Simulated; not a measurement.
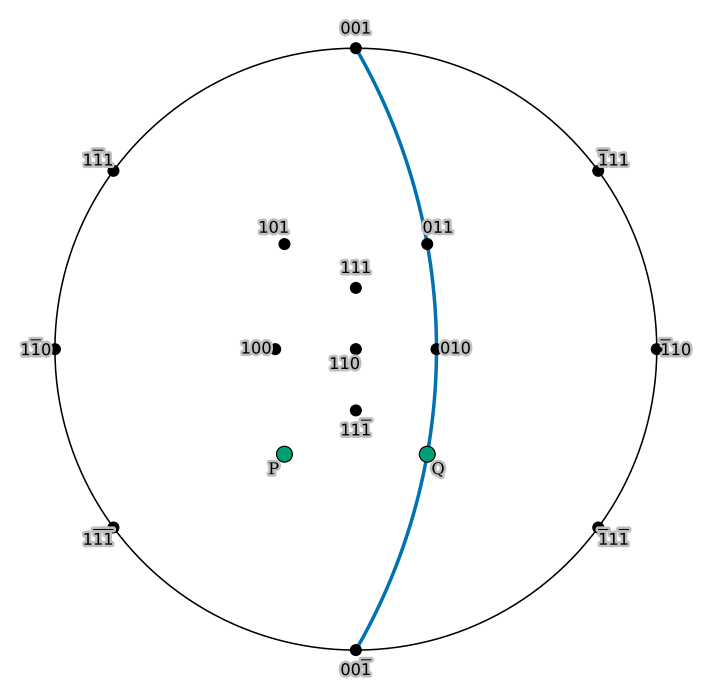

Crystal: YbS, the input geometry of an electronic-structure calculation (not necessarily at equilibrium); the starting structure was generated, so it need not be a known form of this composition. Stereographic projection of plane normals (upper hemisphere) centred on (1 1 0). All values are computed from the atomic coordinates in the standard setting (tolerance 0.002 Å).

a = 4.734 Å, b = 4.734 Å, c = 5.571 Å, α = 90.00°, β = 90.00°, γ = 120.00°.

Q: Index the poles marked P, Q.

A: P is (1 0 −1), in four indices (1 0 −1 −1), 45.8° from the centre; Q is (0 1 −1), in four indices (0 1 −1 −1), 45.8° from the centre.

Q: Which zone does the coloured great circle trace?

A: The zone [1 0 0]: its poles satisfy h = 0.

Q: What is the angle between the normals of (1 1 −1) and (0 0 −1), and what are their d_hkl = 1/|g|?

A: 67.0°; d = 2.178 Å and 5.571 Å.

Cost: the calculation behind this (4 atoms in its input) took 3.5 min of wall time on one thread (processor not recorded). The program was a development build.
